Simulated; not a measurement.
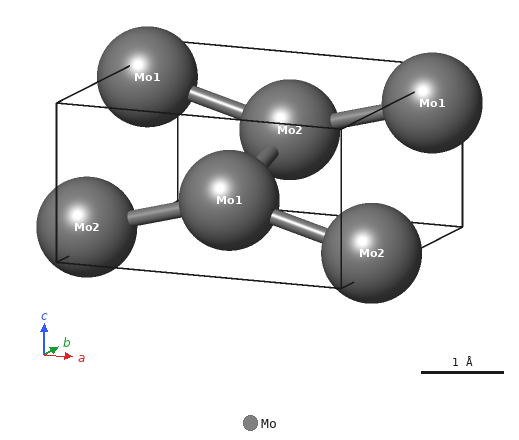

Figure 1. The structure (ball-and-stick view of the cell 2 times as large as that of the calculation, set on its symmetry axes, seen slightly off an axis; atoms are numbered from 1 in the order of the input). Near neighbours in the crystal (not all of them lie inside the picture): Mo has 6 Mo at 1.97 to 2.01 Å.

**Mending a single-point calculation on Mo**

System: Mo (I4₁/amd, 2 atoms in the cell).
Method of run 1: DFT, PBE, plane waves, norm-conserving potentials.

Text and figures count atoms from 1; the logs count them from 0 in places.

Input, run 1:
```yaml
crystal:
  lattice:
    - [-1.9022929191, 1.9022929191, 1.0032433855]
    - [1.9022929191, -1.9022929191, 1.0032433855]
    - [1.9022929191, 1.9022929191, -1.0032433855]
  atoms:
    - { symbol: Mo, position: [-0.375, -0.125, -0.25] }
    - { symbol: Mo, position: [0.375, 0.125, 0.25] }
kpoints:
  mp_grid: { grid: [18, 18, 18] }
scf:
  occupations: { method: fermi_dirac, width: 0.05 }
  max_iter: 75
hamiltonian:
  xc: pbe
  pseudopotentials: { kind: nc }
output:
  forces: true
  stress: true
  eigenvalues: true
basis:
  ecutwfc: "40 Ry/bohr"
```

Launched with:
```bash
dft run input.yaml --threads 1 --pin off --max-ram 2048MiB --backend cpu --events-out ev --progress --plain --runs-dir out
```

Hardware: 1 thread of Arm Neoverse V1, 24 GiB of memory available, shared host.

Output (run 1):
```
Error: YAML parse error: error: line 22 column 12: unknown unit factor `Ry/bohr`
  --> <input>:22:12
   |
20 |   eigenvalues: true
21 | basis:
22 |   ecutwfc: "40 Ry/bohr"
   |            ^ unknown unit factor `Ry/bohr`
```

Question: What went wrong, and how is the input to be mended?

Answer: The input was spoiled on purpose: a cutoff in the wrong unit (`basis.ecutwfc`). The program refused the input: “YAML parse error: error: line 22 column 12: unknown unit factor `Ry/bohr` --> <input>:22:12 | 20 | eigenvalues: true 21 | basis: 22 | ecutwfc: "40 Ry/bohr" | ^ unknown unit factor `Ry/bohr`”

A run of the same system that converges differs from this input as follows (lines with − go, lines with + come):
```diff
-  max_iter: 75
-basis:
-  ecutwfc: "40 Ry/bohr"
```

Output, shortened to warnings, some set-up lines, iterations and results (run 2):
```
Basis set: ecut = 1088.45545 eV, 1197 PW (Γ), exchange–correlation on 64×64×64 points (8 copies of the dense FFT grid, shifted against one another)
Symmetry: 16 space group operations
k-points: 480 of 5832
Initial density: superposition of atomic densities (chi_scale 0.1, normalization cell)
[...]
SCF iter   1: F=—  HF=-3794.039559 eV  |F-HF|=—  |Δ(HF+E_count)|=         —  Δρ=4.86e-2  dr2=9.10e-2  ethr=3.10e-3  ⟨swp⟩=7.5  Hψ=54486  notcnv=0
SCF iter   2: F=—  HF=-3794.022479 eV  |F-HF|=—  |Δ(HF+E_count)|=   1.71e-2  Δρ=2.78e-2  dr2=2.93e-2  ethr=3.25e-4  ⟨swp⟩=2.6  Hψ=16804  notcnv=0  defer=29
SCF iter   3: F=—  HF=-3794.013588 eV  |F-HF|=—  |Δ(HF+E_count)|=   8.89e-3  Δρ=1.10e-3  dr2=3.25e-5  ethr=1.05e-4  ⟨swp⟩=2.9  Hψ=17061  notcnv=0  defer=29
SCF iter   4: F=—  HF=-3794.013592 eV  |F-HF|=—  |Δ(HF+E_count)|=   4.03e-6  Δρ=3.36e-4  dr2=1.73e-6  ethr=1.16e-7  ⟨swp⟩=2.3  Hψ=15788  notcnv=0  defer=29
SCF iter   5: F=-3794.013593 eV  HF=-3794.013593 eV  |F-HF|=5.77e-9  |Δ(HF+E_count)|=   6.62e-7  Δρ=3.09e-5  dr2=2.05e-8  ethr=3.57e-10  ⟨swp⟩=9.1  Hψ=52063  notcnv=0
SCF 1 converged in 5 iterations: F = -3794.013593 eV  dr2 = 2.05e-8
SCF converged after 5 iterations
Free energy (F): -3794.013593 eV
Harris-Foulkes:  -3794.013593 eV  (|F-HF|=5.77e-9)
Internal energy: -3794.007659 eV  (E = F + TS)
E sigma→0 (E₀):  -3794.010626 eV
Entropy (-TS):   -0.005934 eV (-2.967 meV/atom)
Fermi energy:    48.631240 eV
--- Per-component energies (eV) ---
  E_band       = 580.256081
  E_kinetic    = 1387.881136
  E_local      = -1130.636581  (includes V_loc(G=0)·N_el)
  E_nonlocal   = 473.917167
  E_hartree    = 245.317603
  E_xc         = -605.430724
  E_vxc        = -641.540867  (∫ρ·V_xc dr)
  E_ewald      = -4165.056261
  E_smearing   = -0.005934  (= −TS)
  E_closure    = 0.000000  (closes the sum)
  Σ components = -3794.013593   (vs F -3794.013593, Δ=0.00e0)
--- Forces (eV/Å), atoms counted from 1 ---
  atom   1  Mo    -0.00000000     0.00000000     0.00000000
  atom   2  Mo    -0.00000000     0.00000000     0.00000000
  max |Σ_I F_I| component: 3.33e-16 eV/Å
--- Stress (GPa, compression-positive) ---
      964.982003       0.000000       0.000000
        0.000000     964.982003      -0.000000
        0.000000      -0.000000     965.635161
  P = ⅓ Tr σ = 965.1997 GPa (9651.997 kbar)
```

The two runs side by side:

| quantity | run 1 | run 2 |
| --- | --- | --- |
| outcome | refused | converged |
| free energy per atom (eV) | – | −1897.0068 |
| pressure (GPa) | – | 965.20 |
| volume per atom (Å³) | – | 7.26 |
| largest force (eV/Å) | – | 0.000 |
| SCF iterations | – | 5 |
| irreducible k-points | – | 480 |
| plane waves at Γ | – | 1197 |

Notes on run 2: The cell is under a pressure of 965 GPa at this level, so it is not at its volume of zero pressure.
